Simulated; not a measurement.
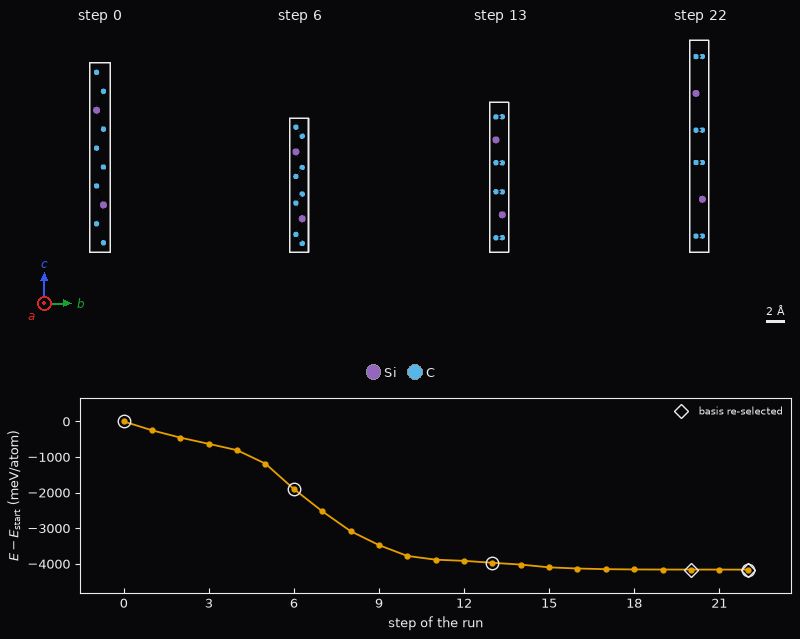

Frames of a relaxation of a crystal of SiC$_{4}$ (a generated structure, set up in P6_3/mmc) (coarse preliminary run), marked on the history of the run. A ball-and-stick model of the cell of the calculation, seen along the a axis.

Computed with DFT PBE, scalar-relativistic, plane waves, PAW.

The input:
```yaml
crystal:
  lattice:
    - [2.68823481, 0.0, 0.0]
    - [-1.34411741, 2.32807964, 0.0]
    - [0.0, 0.0, 21.23617966]
  atoms:
    - { symbol: Si, position: [0.33333333, 0.66666667, 0.25] }
    - { symbol: Si, position: [0.66666667, 0.33333333, 0.75] }
    - { symbol: C, position: [0.33333333, 0.66666667, 0.85] }
    - { symbol: C, position: [0.33333333, 0.66666667, 0.05] }
    - { symbol: C, position: [0.33333333, 0.66666667, 0.45] }
    - { symbol: C, position: [0.33333333, 0.66666667, 0.65] }
    - { symbol: C, position: [0.66666667, 0.33333333, 0.95] }
    - { symbol: C, position: [0.66666667, 0.33333333, 0.15] }
    - { symbol: C, position: [0.66666667, 0.33333333, 0.35] }
    - { symbol: C, position: [0.66666667, 0.33333333, 0.55] }
basis:
  ecutwfc: 420
kpoints:
  mp_grid: { grid: [6, 6, 1] }
hamiltonian:
  xc: pbe
scf:
  occupations: { method: gaussian, width: 0.1 }
  lower_state_search: "off"
output:
  forces: true
  stress: true
  eigenvalues: true
relax:
  adjacent_minimum: "off"
  f_tol: 0.04
  max_steps: 70
  cell: { stress_tol: 0.4 }
```

Run as
```bash
dft run input.yaml --threads 1 --pin off --max-ram 2560MiB --backend cpu --events-out ev --progress --plain --runs-dir out
```

**What happens along the run?**

The largest moves relative to the cell, 1.75 Å, are those of C3, C6, C8 and C9. C3 goes along +c. Si stays in place. The volume changes by −5.5 %, with a = b 2.688 → 2.471 Å (−8.1 %), c 21.236 → 23.764 Å (+11.9 %). Near-neighbour distances that change, for instance: Si1–C8 2.630 → 4.366 Å, C3–C7 2.630 → 1.427 Å, Si1–Si1 2.688 → 2.471 Å. New near contacts form: C3–C7 (2.63 → 1.43 Å), C4–C8 (2.63 → 1.43 Å), C5–C9 (2.63 → 1.43 Å), C6–C10 (2.63 → 1.43 Å). The space group stays P6_3/mmc (No. 194). After 20 accepted moves (22 points after the start) the energy has fallen by 4161 meV per atom. The largest force component goes from 0.067 to 0.0018 eV/Å. Pressure: −24.61 GPa at the start and 0.13 GPa at the end. The SCF was repeated twice at an unchanged geometry on a basis and grid sized afresh for the cell, which shifted the energy by 1.3 meV per atom at most. Energy changes below include the shifts from bases selected anew. From step 0 to 6: C atoms move most (0.26 Å), volume −41.4 %, energy −1898 meV per atom. From step 6 to 13: C atoms move most (0.61 Å), volume +12.6 %, energy −2071 meV per atom. From step 13 to 22: C atoms move most (0.50 Å), volume +43.2 %, energy −192 meV per atom.

```tsv
step	E − E(0), meV/atom	largest force component, eV/Å	pressure, GPa	volume, Å³/atom	note
0	0.00	0.0669	-24.61	13.291	
1	-249.38	0.3720	-24.07	11.723	
2	-454.50	0.6607	-21.64	10.548	
3	-628.68	1.2964	-16.56	9.629	
4	-807.29	2.1032	-9.51	8.888	
5	-1185.82	5.7069	-7.35	8.235	
6	-1897.54	6.9381	-7.20	7.792	
7	-2521.43	6.8487	1.94	7.303	
8	-3079.91	5.0215	20.89	6.990	
9	-3472.03	3.5214	17.34	7.274	
10	-3775.79	1.7313	9.51	7.826	
11	-3881.51	0.9021	-0.11	8.434	
12	-3914.39	0.2647	11.23	8.432	
13	-3968.87	0.5929	15.46	8.772	
14	-4018.83	0.9472	22.09	8.988	
15	-4096.78	0.3823	9.79	9.727	
16	-4129.55	0.1791	3.34	10.410	
17	-4147.95	0.0894	2.32	10.973	
18	-4156.04	0.0294	0.86	11.567	
19	-4158.30	0.0062	0.09	12.143	
20	-4159.16	0.0061	0.20	12.143	same geometry, new basis
21	-4159.44	0.0015	0.01	12.565	
22	-4160.70	0.0018	0.13	12.565	same geometry, new basis
```

Limits of the set-up: the k-point mesh may be coarse for a cell with partly filled bands.

Run time: the PBE cell relaxation behind this (10 atoms in its input) took 57 s of wall time on one thread of Intel Xeon at 2.7 GHz, with a peak memory of 0.39 GiB. The host was shared with other jobs. The program was a development build.
